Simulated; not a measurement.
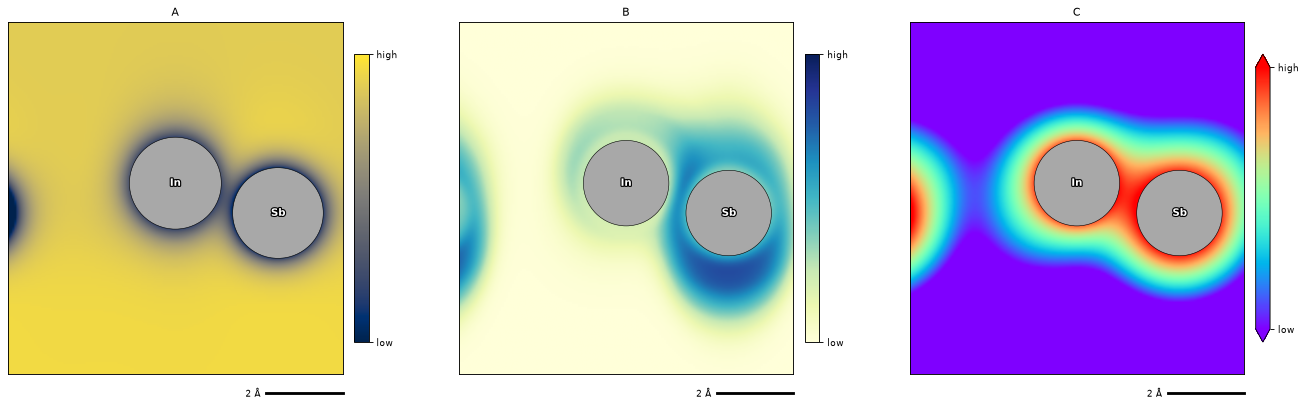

InSb (slab): 3 fields on the (110) plane of the calculation cell, a cut from vacuum to vacuum, with unlabelled colour scales. Grey discs cover the atomic cores.

Level of theory: DFT PBE+D3(BJ), scalar-relativistic, plane waves, PAW.

Q: Match the panels to the quantities (electron localisation function, electrostatic potential energy of an electron and valence pseudo-density).

A: Panel A: electrostatic potential energy of an electron (low next to the atoms, rising into the space between them). Panel B: electron localisation function. Panel C: valence pseudo-density. From the grid: In–Sb (2.79 Å): ρ is about 0.37 e/Å³ halfway; the ELF is about 0.60 at the midpoint.

A run of the PBE+D3(BJ) cell relaxation behind this (2 atoms in its input) took 39 s (wall time) on one thread of Arm Neoverse V1, with a peak memory of 0.55 GiB. The host was shared, so the time is rough. The program was a development build.
